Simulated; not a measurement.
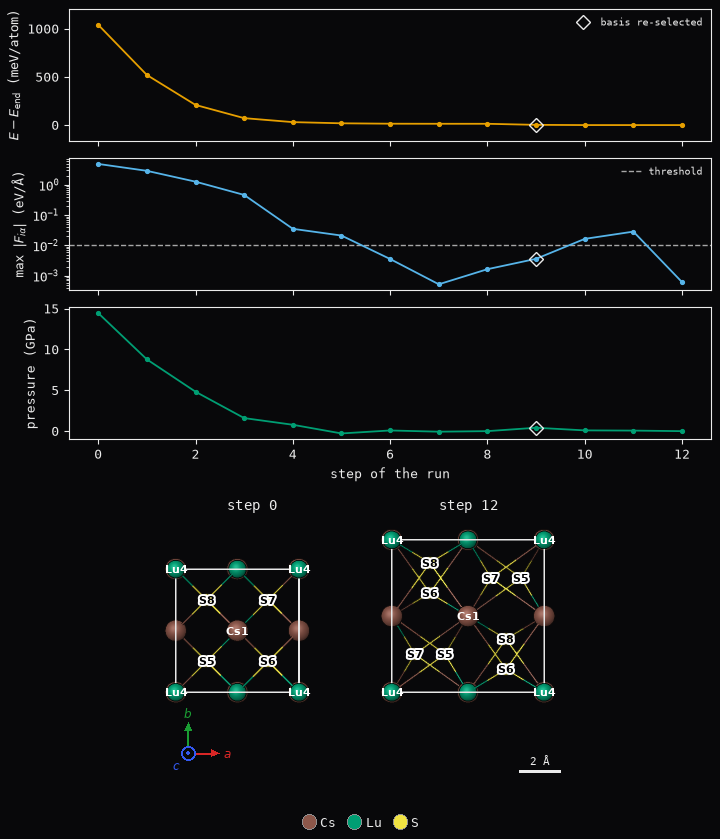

First and last geometry of a relaxation of solid CsLuS2 (built on the GaCuS2-122 type type), with the history of the run. The picture is a ball-and-stick view of the conventional cell (2 times the calculation's cell), seen along the c axis. Lengths and directions refer to the drawn axes.

All numbers below come from DFT, PBEsol, plane waves, PAW. (plane-wave cutoff 420 eV; k-point mesh 6 × 6 × 6; occupations fermi dirac; smearing width 0.03 eV; no spin polarisation; cell and atoms relaxed; force threshold 0.01 eV/Å; at most 120 steps)

> Read the history and describe the run.

The run was cut off at its time limit before it had confirmed the relaxation, so the last structure need not be the relaxed one. After 11 accepted moves (12 points after the start) the energy has fallen by 1042 meV per atom. Largest force component: 4.9 eV/Å at the start, 0.00062 eV/Å at the end. The pressure goes from 14.45 to 0.00 GPa. The SCF was repeated once at an unchanged geometry on a basis and grid sized afresh for the cell, which shifted the energy by 11.1 meV per atom at most. The largest moves relative to the cell, 0.74 Å, are those of S atoms. Lu and Cs stay in place. The drawn cell changes as follows: a = b 6.069 → 7.507 Å (+23.7 %), c 12.015 → 9.872 Å (−17.8 %); the volume changes by +25.7 %. Among the contacts that change: Cs–S 2.620 → 3.451 Å, Cs–S 4.990 → 4.302 Å, Lu–S 2.619 → 2.516 Å. Bond angles that change, for instance: S–Cs–S 110.0° → 138.1°, Cs–S–Cs 109.2° → 81.2°, Lu–S–Lu 109.2° → 126.5°. The space group stays I-42d (No. 122).

```json
{"step": "0", "E − E(0), meV/atom": "0.00", "largest force component, eV/Å": "4.9223", "pressure, GPa": "14.45", "volume, Å³/atom": "27.661", "note": ""}
{"step": "1", "E − E(0), meV/atom": "-521.33", "largest force component, eV/Å": "2.9154", "pressure, GPa": "8.79", "volume, Å³/atom": "29.580", "note": ""}
{"step": "2", "E − E(0), meV/atom": "-832.44", "largest force component, eV/Å": "1.2782", "pressure, GPa": "4.83", "volume, Å³/atom": "31.780", "note": ""}
{"step": "3", "E − E(0), meV/atom": "-969.55", "largest force component, eV/Å": "0.4660", "pressure, GPa": "1.60", "volume, Å³/atom": "34.532", "note": ""}
{"step": "4", "E − E(0), meV/atom": "-1010.89", "largest force component, eV/Å": "0.0355", "pressure, GPa": "0.78", "volume, Å³/atom": "35.908", "note": ""}
{"step": "5", "E − E(0), meV/atom": "-1023.13", "largest force component, eV/Å": "0.0213", "pressure, GPa": "-0.28", "volume, Å³/atom": "36.400", "note": ""}
{"step": "6", "E − E(0), meV/atom": "-1027.39", "largest force component, eV/Å": "0.0036", "pressure, GPa": "0.08", "volume, Å³/atom": "35.343", "note": ""}
{"step": "7", "E − E(0), meV/atom": "-1028.08", "largest force component, eV/Å": "0.0005", "pressure, GPa": "-0.07", "volume, Å³/atom": "35.193", "note": ""}
{"step": "8", "E − E(0), meV/atom": "-1028.24", "largest force component, eV/Å": "0.0017", "pressure, GPa": "0.00", "volume, Å³/atom": "34.881", "note": ""}
{"step": "9", "E − E(0), meV/atom": "-1039.30", "largest force component, eV/Å": "0.0036", "pressure, GPa": "0.41", "volume, Å³/atom": "34.881", "note": "same geometry, new basis"}
{"step": "10", "E − E(0), meV/atom": "-1041.59", "largest force component, eV/Å": "0.0165", "pressure, GPa": "0.09", "volume, Å³/atom": "34.655", "note": ""}
{"step": "11", "E − E(0), meV/atom": "-1041.64", "largest force component, eV/Å": "0.0287", "pressure, GPa": "0.07", "volume, Å³/atom": "34.768", "note": ""}
{"step": "12", "E − E(0), meV/atom": "-1041.69", "largest force component, eV/Å": "0.0006", "pressure, GPa": "0.00", "volume, Å³/atom": "34.774", "note": ""}
```

Cost: the PBEsol relaxation behind this (8 atoms in its input) was stopped at its time limit after 5.7 min of wall time on 4 threads of Intel Xeon at 2.5 GHz (Skylake/Cascade Lake), with a peak memory of 0.91 GiB. Launch command: `dft run input.yaml --threads 4 --pin off --max-ram 4608MiB --backend cpu --events-out ev --progress --plain --runs-dir out`. The host was shared with other jobs. The program was a development build.
